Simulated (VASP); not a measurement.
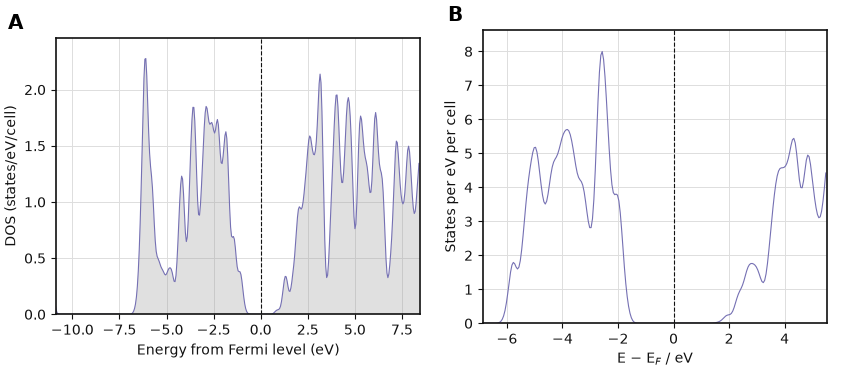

Two computed total densities of states (energies from the Fermi level, put mid-gap where there is a gap; curves built from the levels of the k mesh are broadened by Gaussians of 0.3 to 0.4 eV).

Question: Match each plot to its system.
1. SrHfO$_{3}$, space group P1 (No. 1), 5 atoms in the cell, cubic perovskite type, strained and displaced; PBE, VASP
2. AlAs, space group Imm2 (No. 44), 2 atoms in the cell, zincblende type, shear (xy) strain −1.0%; r2SCAN, VASP

Answer: A is 2 (AlAs: gap 1.8 eV, 2 atoms in the cell); B is 1 (SrHfO$_{3}$: gap 3.3 eV, 5 atoms in the cell).

Run times: of two timed runs behind this (inputs of 2 to 5 atoms), the shorter took 2.3 min of wall time and the longer 2.5 min, on one MPI rank of Intel Xeon Platinum 8488C. The hosts were shared, so the times are rough.
